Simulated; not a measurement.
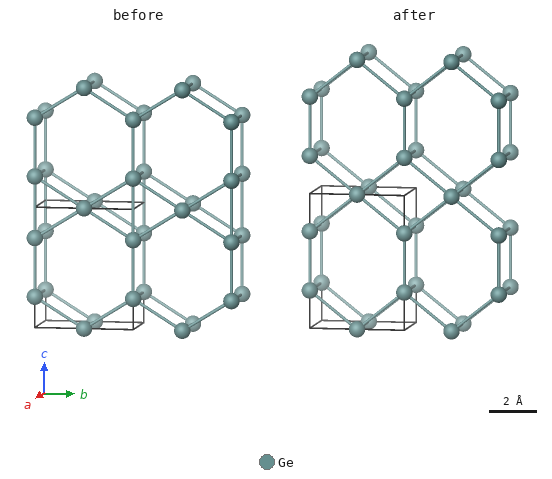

The structure of a crystal of Ge (a generated structure, set up in Pmmm) (coarse preliminary run) before (left) and after (right) a relaxation, at one scale.

A ball-and-stick model of the cell of the calculation, repeated 1 × 2 × 2 with one cell outlined, seen slightly off an axis.

Level of theory: DFT PBE, scalar-relativistic, plane waves, PAW. (plane-wave cutoff 420 eV; k-point mesh 6 × 4 × 4; occupations gaussian; smearing width 0.1 eV; no spin polarisation; cell and atoms relaxed; force threshold 0.04 eV/Å; at most 70 steps)

> Describe what moved and what it gained.

After 8 accepted moves (10 points after the start) the energy has fallen by 228 meV per atom. Largest force component: 1.3 eV/Å at the start, 0.013 eV/Å at the end. The pressure goes from 16.29 to 0.08 GPa. At 2 points the geometry stayed and the basis and grid were re-selected for the new cell (energy shift of 4.3 meV per atom at most each time). The largest moves relative to the cell, 0.14 Å, are those of Ge atoms. The drawn cell changes as follows: a 2.545 → 2.790 Å (+9.6 %), b 4.280 → 4.113 Å (−3.9 %), c 5.189 → 5.809 Å (+11.9 %); the volume changes by +17.9 %. Near-neighbour distances that change, for instance: Ge–Ge 2.655 → 3.256 Å, Ge–Ge 2.545 → 2.790 Å, Ge–Ge 2.518 → 2.623 Å, Ge–Ge 2.534 → 2.553 Å. Bond angles that change, for instance: Ge–Ge–Ge 116.4° → 103.3°, Ge–Ge–Ge 63.6° → 76.7°, Ge–Ge–Ge 121.8° → 128.4°. The space group stays Pmmm (No. 47).

Limits of the set-up: the k-point mesh may be coarse for a cell with partly filled bands.

Cost: the PBE cell relaxation behind this (3 atoms in its input) took 31 s of wall time on one thread of Arm Neoverse V2, with a peak memory of 0.34 GiB. Launch command: `dft run input.yaml --threads 1 --pin off --max-ram 2560MiB --backend cpu --events-out ev --progress --plain --runs-dir out`. The host was shared, so the time is rough. The program was a development build.
